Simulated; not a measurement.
Single-point calculation, with input and output: HfN (part 2 of 2)

HfN (slab, 12 atoms in the cell); DFT PBEsol, scalar-relativistic, plane waves, PAW, no spin polarisation; cutoff 420 eV, 11×8×1 k-mesh, Gaussian smearing of 0.1 eV. It belongs to a series of runs on one base structure; here: repeats removed: 1.

Geometry of the input (Å; fractional positions):
```
3.1831  0.0000  0.0000
0.0000  4.5016  0.0000
0.0000  0.0000  22.9577
Hf 0.5000  0.0000  0.3267
N  0.5000  0.5000  0.3267
Hf 0.0000  0.5000  0.3960
N  0.0000  0.0000  0.3960
Hf 0.5000  0.0000  0.4653
N  0.5000  0.5000  0.4653
Hf 0.0000  0.5000  0.5347
N  0.0000  0.0000  0.5347
Hf 0.5000  0.0000  0.6040
N  0.5000  0.5000  0.6040
Hf 0.0000  0.5000  0.6733
N  0.0000  0.0000  0.6733
```

## Output, continued
```
  k-point 0: bands = ["-54.9818", "-54.9816", "-54.8255", "-54.7802", "-54.6184", "-54.6164", "-24.0217", "-23.9954", "-23.9754", "-23.7915", "-23.7573", "-23.7030", "-23.6461", "-23.5168", "-23.4883", "-23.4587", "-23.4399", "-23.4227", "-23.3116", "-23.2723", "-23.2687", "-23.2149", "-23.1356", "-23.1295", "-9.3887", "-8.5942", "-8.2928", "-7.9922", "-6.4120", "-6.3558", "-4.9901", "-4.9896", "-4.9773", "-4.9771", "-4.9460", "-4.9457", "-4.9206", "-4.9204", "-4.9042", "-4.9036", "-4.8803", "-4.8800", "-4.8439", "-4.8437", "-4.7780", "-4.7611", "-4.7535", "-4.7450", "-4.7416", "-4.7311", "-4.7283", "-4.7188", "-4.7109", "-4.7097", "-4.6972", "-4.6932", "-4.6777", "-4.6761", "-4.5666", "-4.5659", "-4.5418", "-4.5384", "-4.5376", "-4.5350", "-4.5346", "-4.5341", "-4.5178", "-4.5167", "-4.5159", "-4.5139", "-4.5049", "-4.4554", "0.5596", "0.7623", "2.1052", "2.2316", "2.2651", "2.2792", "2.3490", "2.6250", "2.8377", "3.3253", "3.5373", "3.7741", "3.9362", "4.8927", "5.0543", "5.3666", "5.7965", "5.8393", "6.0326", "6.8636", "7.4230", "7.7107", "7.8695", "7.9119", "8.4412", "8.5693", "8.6151", "8.7025", "8.9726", "9.7609", "9.9345", "9.9901", "10.4445", "10.5129", "10.5356", "10.8595", "11.0478", "11.0808", "11.3393", "11.4223"]
  k-point 1: bands = ["-54.9816", "-54.9814", "-54.8235", "-54.7815", "-54.6189", "-54.6169", "-24.0618", "-24.0111", "-23.9887", "-23.7826", "-23.7743", "-23.7008", "-23.5839", "-23.5442", "-23.5074", "-23.4548", "-23.4206", "-23.3600", "-23.3265", "-23.3148", "-23.2400", "-23.2238", "-23.1424", "-23.1346", "-9.2748", "-8.5159", "-8.2234", "-7.9240", "-6.3405", "-6.2877", "-4.9901", "-4.9896", "-4.9772", "-4.9769", "-4.9435", "-4.9432", "-4.9206", "-4.9203", "-4.9041", "-4.9035", "-4.8703", "-4.8699", "-4.8434", "-4.8432", "-4.7727", "-4.7589", "-4.7494", "-4.7432", "-4.7396", "-4.7273", "-4.7250", "-4.7185", "-4.7133", "-4.7093", "-4.6977", "-4.6914", "-4.6778", "-4.6763", "-4.5610", "-4.5591", "-4.5412", "-4.5382", "-4.5370", "-4.5346", "-4.5339", "-4.5326", "-4.5175", "-4.5164", "-4.5160", "-4.5137", "-4.4997", "-4.4484", "0.4007", "0.5850", "1.8543", "1.9906", "2.1802", "2.2075", "2.3507", "2.4036", "2.7917", "3.2783", "3.4328", "3.4517", "3.9151", "4.6961", "4.7568", "4.8342", "5.7079", "5.8207", "5.8865", "6.8221", "7.4538", "7.6592", "8.0629", "8.2166", "8.4357", "8.5635", "8.6802", "8.8928", "9.1245", "9.9454", "9.9951", "10.4934", "10.4960", "10.5484", "10.9017", "11.1726", "11.2217", "11.3154", "11.4776", "11.4818"]
  k-point 2: bands = ["-54.9811", "-54.9810", "-54.8178", "-54.7855", "-54.6200", "-54.6183", "-24.1288", "-24.0703", "-24.0050", "-23.7925", "-23.7541", "-23.7175", "-23.5408", "-23.5118", "-23.4819", "-23.4452", "-23.4145", "-23.3402", "-23.3254", "-23.3224", "-23.2641", "-23.2054", "-23.1587", "-23.1482", "-8.9726", "-8.3413", "-8.0305", "-7.7577", "-6.1637", "-6.1221", "-4.9900", "-4.9895", "-4.9769", "-4.9766", "-4.9385", "-4.9382", "-4.9205", "-4.9202", "-4.9027", "-4.9019", "-4.8421", "-4.8419", "-4.8410", "-4.8391", "-4.7564", "-4.7529", "-4.7398", "-4.7387", "-4.7326", "-4.7247", "-4.7199", "-4.7167", "-4.7148", "-4.7078", "-4.6930", "-4.6878", "-4.6784", "-4.6773", "-4.5506", "-4.5488", "-4.5397", "-4.5370", "-4.5358", "-4.5339", "-4.5298", "-4.5199", "-4.5166", "-4.5159", "-4.5157", "-4.5131", "-4.4802", "-4.4253", "0.0022", "0.1397", "1.3446", "1.3597", "1.9805", "2.0609", "2.0757", "2.1975", "2.5459", "2.6510", "3.1693", "3.2676", "3.6630", "3.8024", "4.1740", "4.6181", "5.5258", "5.6244", "5.7916", "6.7028", "7.5921", "7.6782", "8.1559", "8.5410", "8.8864", "8.9079", "9.1085", "9.6080", "9.6932", "10.2461", "10.3461", "10.5716", "10.5917", "10.6728", "11.3894", "11.4315", "11.4738", "11.6042", "11.7361", "11.8428"]
  k-point 29: bands = ["-54.9610", "-54.9608", "-54.7792", "-54.7792", "-54.5998", "-54.5998", "-24.1531", "-24.1531", "-23.9612", "-23.9611", "-23.8962", "-23.8961", "-23.8179", "-23.8179", "-23.6207", "-23.6207", "-23.5200", "-23.5200", "-23.3449", "-23.3449", "-23.2965", "-23.2965", "-23.2860", "-23.2860", "-7.8704", "-7.8704", "-7.4347", "-7.4347", "-5.6613", "-5.6612", "-4.9697", "-4.9695", "-4.9651", "-4.9649", "-4.9359", "-4.9357", "-4.9170", "-4.9167", "-4.9032", "-4.9030", "-4.8617", "-4.8615", "-4.7466", "-4.7466", "-4.7339", "-4.7339", "-4.7127", "-4.7127", "-4.7021", "-4.7021", "-4.6994", "-4.6992", "-4.6980", "-4.6980", "-4.6886", "-4.6886", "-4.6287", "-4.6287", "-4.5558", "-4.5558", "-4.5382", "-4.5382", "-4.5304", "-4.5304", "-4.5227", "-4.5227", "-4.5088", "-4.5088", "-4.4574", "-4.4574", "-4.3509", "-4.3509", "-0.6660", "-0.6660", "0.5581", "0.5581", "1.5937", "1.5937", "1.7505", "1.7505", "1.8578", "1.8578", "2.1423", "2.1423", "3.1126", "3.1126", "3.4943", "3.4943", "4.3816", "4.3816", "8.2798", "8.2798", "9.3037", "9.3037", "9.4054", "9.4054", "10.2039", "10.2039", "10.2699", "10.2699", "10.4661", "10.4661", "10.9916", "10.9916", "11.3597", "11.3597", "11.7128", "11.7128", "12.8262", "12.8262", "13.3978", "13.3979"]
```

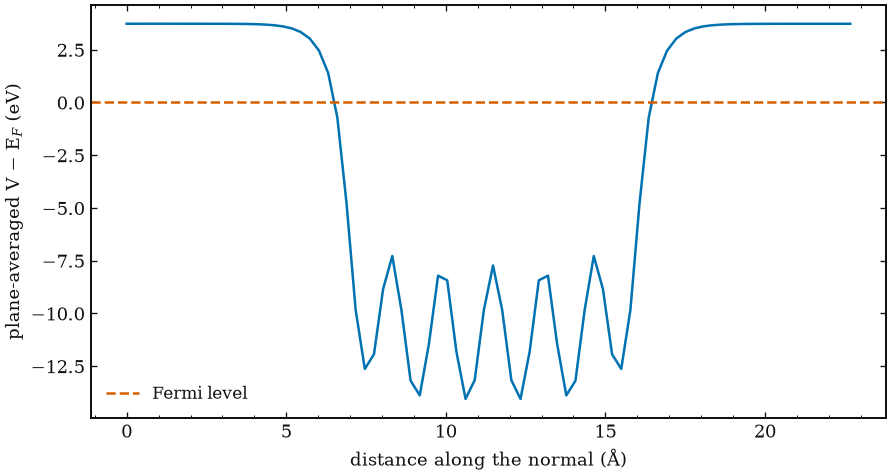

**Figure 1.** Plane average of the electrostatic potential energy of an electron across the cell, from the Fermi level. The vacuum level lies 3.73 eV above the Fermi level.

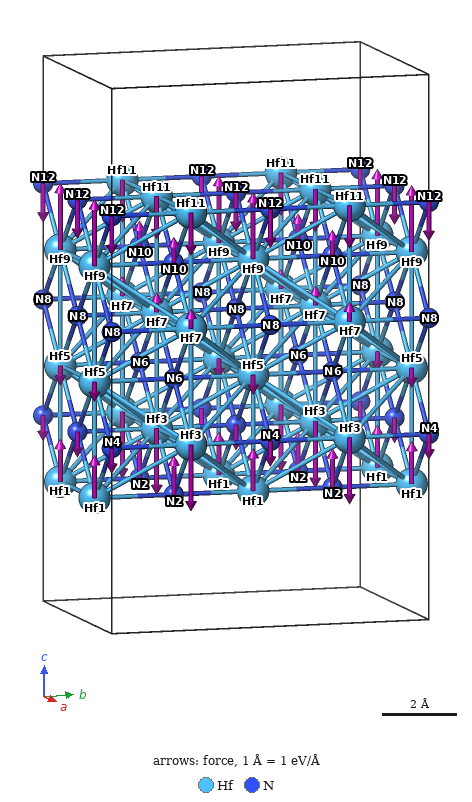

**Figure 2.** Forces on the atoms as pink arrows (ball-and-stick view of the 2 × 2 repeat of the cell, with the vacuum cut short, seen slightly off an axis; atoms are numbered from 1 in the order of the input); the smallest are left out. The largest act on Hf3, Hf9 (1.84 eV/Å); Hf1, Hf11 (1.18 eV/Å); N2, N12 (1.08 eV/Å); N4, N10 (0.71 eV/Å), among others. The geometry is not a stationary point of this energy.

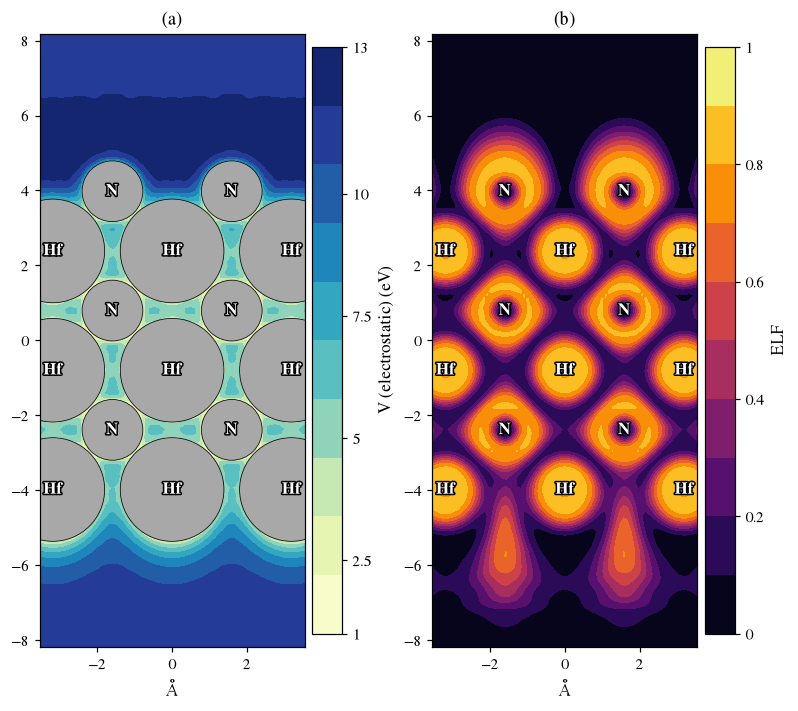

**Figure 3.** (a) electrostatic potential (local pseudopotential plus Hartree) felt by an electron; (b) ELF on the (010) plane of the calculation cell, a cut from vacuum to vacuum. Grey discs, where drawn, cover atomic cores. The plane passes through Hf and N nuclei. Hf–N (2.25 Å): the ELF is about 0.20 at the midpoint; a polar contact without a shared pair, in a metal. Hf–Hf (3.18 Å): the ELF is about 0.35 at the midpoint (no localised pair between them). The strong features right at Hf lie inside the PAW spheres (semicore, d or f shells) and say nothing about bonding. The plotted fields are those of the smooth pseudo-waves, so they aren't physical inside the PAW spheres.

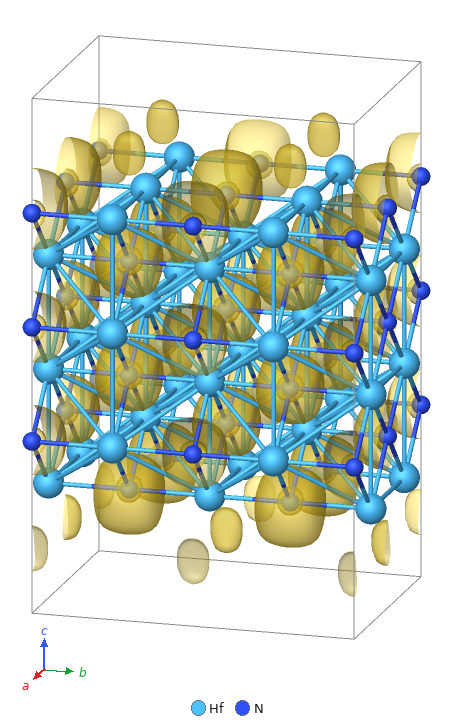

**Figure 4.** Isosurface of the ELF at 0.6 (yellow), seen slightly off an axis. Only the valence region is drawn (cores and ρ < 0.01 e/Å³ removed). Sticks mark near contacts. Counts are for one cell; the picture repeats the cell along the surface. Profiles from the grid: Hf–N (2.25 Å): the ELF is about 0.20 at the midpoint; no shared pair; the contact is polar. Hf–Hf (3.18 Å): the ELF is about 0.20 at the midpoint; no shared electron pair.

The PBEsol single point behind this (12 atoms in its input) took 43 s of wall time on 2 threads of Intel Xeon 6975P-C (Granite Rapids), with a peak memory of 1.2 GiB. Launch command: `dft run input.yaml --threads 2 --pin off --max-ram 4096MiB --backend cpu --events-out ev --progress --plain --runs-dir out`. The host was shared with other jobs. The program was a development build.
